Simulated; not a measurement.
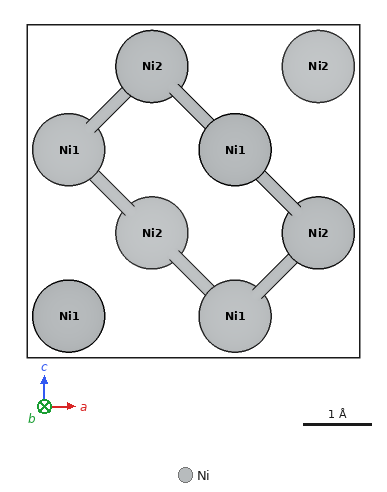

Figure 1. The structure as given in the input (ball-and-stick view of the cell 4 times as large as that of the calculation, set on its symmetry axes, along the b axis; atoms are numbered from 1 in the order of the input). Near neighbours in the crystal (not all of them lie inside the picture): Ni has 4 Ni at 2.12 Å.

# Ni: a changed input and its effect

System: Ni (Fd-3m, 2 atoms in the cell).
Method of the first run: DFT, revPBE, plane waves (420 eV) with PAW, scalar-relativistic, spin-polarised.

The structure was built on a prototype by a generator; it need not be a known phase. Text and figures count atoms from 1; the logs count them from 0 in places.

**Input file, the first run**
```yaml
crystal:
  lattice:
    - [0.0, 2.4534603088, 2.4534603088]
    - [2.4534603088, 0.0, 2.4534603088]
    - [2.4534603088, 2.4534603088, 0.0]
  atoms:
    - { symbol: Ni, position: [0.125, 0.125, 0.125], spin: 0.8 }
    - { symbol: Ni, position: [0.875, 0.875, 0.875], spin: -0.8 }
hamiltonian:
  xc: revpbe
  pseudopotentials:
    kind: paw
    paw:
      Ni: "pseudopotentials/Ni.paw"
basis:
  ecutwfc: 420
  fft_grid_basis: typed
kpoints:
  mp_grid: { grid: [11, 11, 11], shift: [0, 0, 0] }
magnetization:
  spin_polarized: true
scf:
  occupations: { method: fermi_dirac, width: 0.05 }
relax:
  max_steps: 60
  f_tol: 0.01
  cell: {}
output:
  write_density: true
  write_potential: true
  elf: true
  volumetric_format: npy
```

Hardware: 2 threads of Intel Xeon @ 2.50GHz (Skylake/Cascade Lake), 192 GiB of memory available, shared host.

**Output, shortened to warnings, some set-up lines, iterations and results (the first run)**
```
WARN: the starting moments were not kept: 1 of 2 ended reversed and 1 kept their direction, counting a site from 0.1 of the cell's largest site moment. The largest reversed, site 0 (counted from 0, in the order of the report's site_moments_mub), started with +0.8 μB and closes at -8.4e-1 μB in its sphere. The starting moments cancel, and the net magnetisation is 1.7e0 μB in size, over 0.1 of its …
Basis set: ecut = 420 eV, 561 PW (Γ), exchange–correlation on 48×48×48 points (8 copies of the dense FFT grid, shifted against one another)
Symmetry: 24 space group operations
k-points: 56 of 1331 (time reversal used)
Initial density: superposition of atomic densities (chi_scale 0.1, normalization cell)
[...]
SCF iter   1: F=—  HF=-11680.881310 eV  |F-HF|=—  |Δ(HF+E_count)|=         —  Δρ=3.48e-2 (↑3.48e-2 ↓3.48e-2)  dr2=1.74e-1  dr2_m=2.54e-1  M=-0.000 μB ∫|m|=1.051 μB  β_m=0.30  …
SCF iter   2: F=—  HF=-11681.981200 eV  |F-HF|=—  |Δ(HF+E_count)|=         —  Δρ=7.51e-2 (↑7.51e-2 ↓7.51e-2)  dr2=3.00e-1  dr2_m=1.44e0  M=-0.000 μB ∫|m|=0.250 μB  β_m=0.30  …
SCF iter   3: F=—  HF=-11682.733989 eV  |F-HF|=—  |Δ(HF+E_count)|=   7.53e-1  Δρ=5.79e-2 (↑5.79e-2 ↓5.79e-2)  dr2=3.03e-1  dr2_m=8.36e-1  M=-0.001 μB ∫|m|=0.185 μB  β_m=0.65  …
SCF iter   4: F=—  HF=-11684.279544 eV  |F-HF|=—  |Δ(HF+E_count)|=         —  Δρ=1.02e-1 (↑1.02e-1 ↓1.02e-1)  dr2=6.06e-2  dr2_m=2.81e0  M=-1.437 μB ∫|m|=1.474 μB  β_m=0.65  …
SCF iter   5: F=—  HF=-11684.111279 eV  |F-HF|=—  |Δ(HF+E_count)|=   1.68e-1  Δρ=4.87e-2 (↑4.33e-2 ↓4.87e-2)  dr2=3.61e-2  dr2_m=5.71e-1  M=-1.526 μB ∫|m|=1.607 μB  β_m=0.82  …
[... 89 lines ...]
SCF iter   7: F=—  HF=-11684.287849 eV  |F-HF|=—  |Δ(HF+E_count)|=  3.46e-11  Δρ=2.75e-7 (↑2.75e-7 ↓7.37e-8)  dr2=2.59e-11  dr2_m=3.58e-12  M=-1.628 μB ∫|m|=1.831 μB  …
SCF iter   8: F=—  HF=-11684.287849 eV  |F-HF|=—  |Δ(HF+E_count)|=  5.64e-11  Δρ=1.34e-7 (↑1.34e-7 ↓4.36e-8)  dr2=6.83e-12  dr2_m=7.17e-13  M=-1.628 μB ∫|m|=1.831 μB  …
SCF iter   9: F=-11684.287849 eV  HF=-11684.287849 eV  |F-HF|=9.09e-12  |Δ(HF+E_count)|=  1.09e-11  Δρ=1.60e-7 (↑1.60e-7 ↓4.86e-8)  dr2=9.83e-12  dr2_m=1.04e-12  M=-1.628 μB …
SCF 8 converged in 9 iterations: F = -11684.287849 eV  dr2 = 9.83e-12
relax step   8: F+E_penalty+E_count = -11684.28784859 eV  Δ(F+E_penalty+E_count) = -1.606e-5 eV  max|allowed force component| = 1.365e-16 eV/Å  Δτ_max = 0.0000 Å  P = +0.009 …
basis re-selected at this cell: Δ(F+E_penalty+E_count) = -1.606e-5 eV, ΔP = -0.001 GPa vs the last step (what re-selecting the basis moved, of the pressure what is left beyond the Pulay correction that the steps carried, after the strain that the cell walked since its last selection, with what the …
SCF converged after 9 iterations
Magnetization: -1.6282 μB (17.1859 up, 18.8141 down)
Absolute magnetization: 1.8323 μB (∫|ρ↑−ρ↓|, with the PAW one-centre terms)
Spin contamination: 0.0245 ħ² per cell (⟨S²⟩ above its minimum at these occupations)
Per-site moments (μB) at R_I (Å): [(-0.8539730576261028, 0.9191324827413411), (-0.8539727260288429, 0.9191324827413411)]
Free energy (F): -11684.287849 eV
Harris-Foulkes:  -11684.287849 eV  (|F-HF|=9.09e-12)
Internal energy: -11684.257379 eV  (E = F + TS)
E sigma→0 (E₀):  -11684.272614 eV
Entropy (-TS):   -0.030469 eV (-15.235 meV/atom)
Fermi energy:    10.161084 eV
--- Per-component energies (eV) ---
  E_band       = -854.776063
  E_kinetic    = 561.683518
  E_local      = -8982.363277  (includes V_loc(G=0)·N_el)
  E_nonlocal   = 1278.206545
  E_hartree    = 3780.867597
  E_xc         = -165.670107
  E_vxc        = -213.002624  (∫ρ·V_xc dr)
  E_paw        = -3272.938911  (= ΣΔE_a)
  E_vpaw       = -1061.036430  (= ΣTr[D̂ρ^β])
  E_aug_tail   = 0.001358  (compensation charges beyond the density's cutoff)
  E_ewald      = -4883.981139
  E_core_change = -0.062964  (= ΣΔE_core)
  E_smearing   = -0.030469  (= −TS)
  E_closure    = -0.000000  (closes the sum)
  Σ components = -11684.287849   (vs F -11684.287849, Δ=0.00e0)
--- Forces (eV/Å), atoms counted from 1 ---
  atom   1  Ni     0.00000000     0.00000000     0.00000000
  atom   2  Ni    -0.00000000    -0.00000000    -0.00000000
  max |Σ_I F_I| component: 1.39e-17 eV/Å
--- Stress (GPa, compression-positive) ---
        0.008846       0.000000       0.000000
        0.000000       0.008846       0.000000
        0.000000      -0.000000       0.008846
  P = ⅓ Tr σ = 0.0088 GPa (0.088 kbar)
--- Relaxed structure (6 steps of the walk, 6 accepted, 2 SCFs on fresh bases) ---
  F+E_penalty+E_count = -11684.28784859 eV   max|allowed force component| = 1.365e-16 eV/Å   (the final SCF, on the basis selected at the relaxed cell)
  cell:  # Å, volume = 34.0644 Å³
    - [9.392437524756007e-34, 2.5729036913049326, 2.5729036913049326]
[...]
```

The input of the second run differs as follows (lines with − go, lines with + come):
```diff
-    - { symbol: Ni, position: [0.125, 0.125, 0.125], spin: 0.8 }
-    - { symbol: Ni, position: [0.875, 0.875, 0.875], spin: -0.8 }
+    - { symbol: Ni, position: [0.125, 0.125, 0.125] }
+    - { symbol: Ni, position: [0.875, 0.875, 0.875] }
-  spin_polarized: true
+  spin_polarized: false
-  occupations: { method: fermi_dirac, width: 0.05 }
+  occupations: { method: fermi_dirac, width: 0.1 }
```

How does the second run compare with the first run?

With the same functional and potentials, the second run lies 95.1 meV per atom higher (other lines of the input change too). The volume per atom goes from 17.03 to 17.00 Å³. The SCF takes 44 iterations over all geometry steps against 83. The two runs start from different initial densities, which also moves the count.

**Output, shortened to warnings, some set-up lines, iterations and results (the second run)**
```
Basis set: ecut = 420 eV, 561 PW (Γ), exchange–correlation on 48×48×48 points (8 copies of the dense FFT grid, shifted against one another)
Symmetry: 48 space group operations
k-points: 56 of 1331
Initial density: superposition of atomic densities (neutral atoms: chi_scale 0, normalization atom), corrected by the library's trained network
[...]
SCF iter   1: F=—  HF=-11683.995891 eV  |F-HF|=—  |Δ(HF+E_count)|=         —  Δρ=1.45e-2  dr2=3.00e-2  ethr=1.77e-3  ⟨swp⟩=5.6  Hψ=4645  notcnv=0
SCF iter   2: F=—  HF=-11684.005552 eV  |F-HF|=—  |Δ(HF+E_count)|=   9.66e-3  Δρ=2.24e-2  dr2=7.67e-2  ethr=8.35e-5  ⟨swp⟩=2.0  Hψ=2801  notcnv=0
SCF iter   3: F=—  HF=-11683.992677 eV  |F-HF|=—  |Δ(HF+E_count)|=   1.29e-2  Δρ=4.87e-3  dr2=3.94e-3  ethr=8.35e-5  ⟨swp⟩=2.7  Hψ=2220  notcnv=0
SCF iter   4: F=—  HF=-11683.991971 eV  |F-HF|=—  |Δ(HF+E_count)|=   7.06e-4  Δρ=8.17e-4  dr2=1.17e-4  ethr=1.09e-5  ⟨swp⟩=2.0  Hψ=1870  notcnv=0
SCF iter   5: F=—  HF=-11683.991950 eV  |F-HF|=—  |Δ(HF+E_count)|=   2.09e-5  Δρ=1.54e-5  dr2=3.07e-8  ethr=3.26e-7  ⟨swp⟩=2.0  Hψ=1699  notcnv=0
[... 50 lines ...]
SCF iter   4: F=—  HF=-11684.191204 eV  |F-HF|=—  |Δ(HF+E_count)|=   2.87e-9  Δρ=3.13e-6  dr2=1.74e-9  ethr=3.80e-12  ⟨swp⟩=2.1  Hψ=2266  notcnv=0
SCF iter   5: F=—  HF=-11684.191204 eV  |F-HF|=—  |Δ(HF+E_count)|=  2.47e-10  Δρ=5.78e-7  dr2=5.91e-11  ethr=3.80e-12  ⟨swp⟩=2.4  Hψ=1713  notcnv=0
SCF iter   6: F=-11684.191204 eV  HF=-11684.191204 eV  |F-HF|=1.82e-12  |Δ(HF+E_count)|=  7.28e-12  Δρ=5.12e-8  dr2=4.30e-13  ethr=1.00e-12  ⟨swp⟩=4.0  Hψ=5828  notcnv=0
SCF 8 converged in 6 iterations: F = -11684.191204 eV  dr2 = 4.30e-13
relax step   8: F+E_penalty+E_count = -11684.19120383 eV  Δ(F+E_penalty+E_count) = -1.667e-5 eV  max|allowed force component| = 1.203e-16 eV/Å  Δτ_max = 0.0000 Å  P = +0.007 …
basis re-selected at this cell: Δ(F+E_penalty+E_count) = -1.667e-5 eV, ΔP = -0.001 GPa vs the last step (what re-selecting the basis moved, of the pressure what is left beyond the Pulay correction that the steps carried, after the strain that the cell walked since its last selection, with what the …
SCF converged after 6 iterations
Free energy (F): -11684.191204 eV
Harris-Foulkes:  -11684.191204 eV  (|F-HF|=1.82e-12)
Internal energy: -11683.973753 eV  (E = F + TS)
E sigma→0 (E₀):  -11684.082479 eV
Entropy (-TS):   -0.217450 eV (-108.725 meV/atom)
Fermi energy:    10.005405 eV
--- Per-component energies (eV) ---
  E_band       = -850.258489
  E_kinetic    = 562.671284
  E_local      = -8982.517816  (includes V_loc(G=0)·N_el)
  E_nonlocal   = 1279.367465
  E_hartree    = 3783.102531
  E_xc         = -165.675626
  E_vxc        = -213.010188  (∫ρ·V_xc dr)
  E_paw        = -3273.846884  (= ΣΔE_a)
  E_vpaw       = -1062.975711  (= ΣTr[D̂ρ^β])
  E_aug_tail   = 0.001340  (compensation charges beyond the density's cutoff)
  E_ewald      = -4887.013083
  E_core_change = -0.062964  (= ΣΔE_core)
  E_smearing   = -0.217450  (= −TS)
  E_closure    = 0.000000  (closes the sum)
  Σ components = -11684.191204   (vs F -11684.191204, Δ=0.00e0)
--- Forces (eV/Å), atoms counted from 1 ---
  atom   1  Ni    -0.00000000     0.00000000     0.00000000
  atom   2  Ni     0.00000000    -0.00000000    -0.00000000
  max |Σ_I F_I| component: 3.70e-17 eV/Å
--- Stress (GPa, compression-positive) ---
        0.007499       0.000000       0.000000
        0.000000       0.007499       0.000000
        0.000000       0.000000       0.007499
  P = ⅓ Tr σ = 0.0075 GPa (0.075 kbar)
--- Relaxed structure (6 steps of the walk, 6 accepted, 2 SCFs on fresh bases) ---
  F+E_penalty+E_count = -11684.19120383 eV   max|allowed force component| = 1.203e-16 eV/Å   (the final SCF, on the basis selected at the relaxed cell)
  cell:  # Å, volume = 34.0010 Å³
    - [2.229225264391822e-34, 2.5713074401684852, 2.5713074401684852]
    - [2.5713074401684852, -1.0349974441819167e-33, 2.5713074401684852]
    - [2.5713074401684852, 2.5713074401684852, -1.1337202773192685e-33]
  atoms:
    - { symbol: Ni, position: [0.125, 0.125, 0.125] }
    - { symbol: Ni, position: [0.8750000000000001, 0.8750000000000001, 0.8750000000000001] }
```

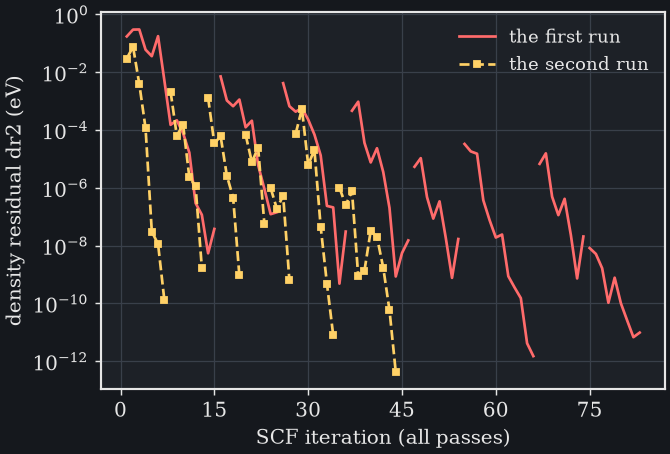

Figure 2. Convergence of the two runs: density residual dr2 against the SCF iteration. A break in a curve parts two SCF passes. The first run takes 83 iterations in all, and the second run takes 44.

**The two runs side by side**

```tsv
quantity	the first run	the second run
outcome	converged	converged
free energy per atom (eV)	−5842.1439	−5842.0956
energy per atom, smearing taken to zero (eV)	−5842.1363	−5842.0412
net moment of the cell (μB)	−1.63	–
absolute moment of the cell (μB)	1.83	–
pressure (GPa)	0.01	0.01
volume per atom (Å³)	17.03	17.00
largest force (eV/Å)	0.000	0.000
SCF iterations	83	44
irreducible k-points	56	56
```

For the first run: Warnings: starting moments were lost or changed. For the second run: The run has no spin polarisation, so a magnetic state may lie lower.

Of two timed runs behind this (revPBE relaxation; inputs of 2 atoms), the shorter needed 10 s of wall time and the longer 57 s, on 2 threads of Intel Xeon Platinum 8259CL (Skylake/Cascade Lake), where recorded. Some machines were shared, and the program was a development build.
